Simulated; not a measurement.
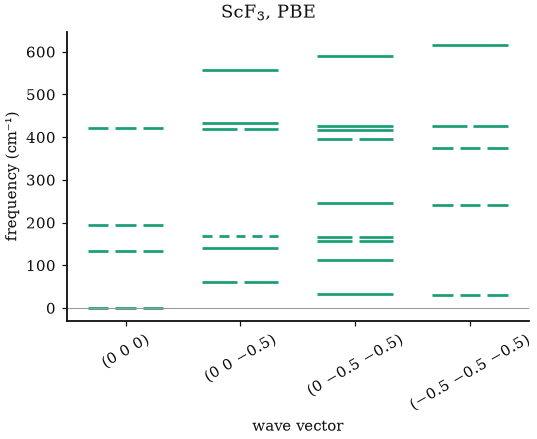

The picture above shows the phonon frequencies at several wave vectors (in fractions of the reciprocal vectors of the given cell) for ScF₃, space group Pm-3m (No. 221) (cell built by us, not taken from a database). Imaginary frequencies are drawn as negative.

Structure:
```
CELL_PARAMETERS angstrom
4.06294 0.00000 0.00000
0.00000 4.06294 0.00000
0.00000 0.00000 4.06294
ATOMIC_POSITIONS crystal
Sc 0.00000 0.00000 0.00000
F 0.00000 0.00000 0.50000
F 0.50000 0.00000 0.00000
F 0.00000 0.50000 0.00000
```

Computed with an electronic-structure code: harmonic phonon frequencies at the irreducible points of a q mesh with atoms at rest in the given cell, q in fractions of the reciprocal cell vectors, no long-range term at q = 0, imaginary frequencies are negative, the first points where there are many; plane waves with PAW datasets. Level: PBE, no spin polarisation.

- wave cutoff: 420 eV
- k mesh: 6×6×6
- occupations: fixed
- pressure: 0 GPa
- phonon method: linear response
- q mesh: 2×2×2

> Is the structure dynamically stable by these modes?

No frequency is imaginary, so the structure is stable to these displacements at the wave vectors computed.

> What is the highest frequency?

The highest mode among the wave vectors computed lies at 616.3 cm⁻¹, at (−0.5 −0.5 −0.5) (at the zone centre itself the field of polar modes is left out).

The PBE phonon run behind this took 6.4 min on one thread of Arm Neoverse N1, with a peak memory of 0.69 GiB. Launch command: `dft run input.yaml --threads 1 --pin off --max-ram 2560MiB --backend cpu --events-out ev --progress --plain --runs-dir out`. The host was shared with other jobs. The program was a development build.
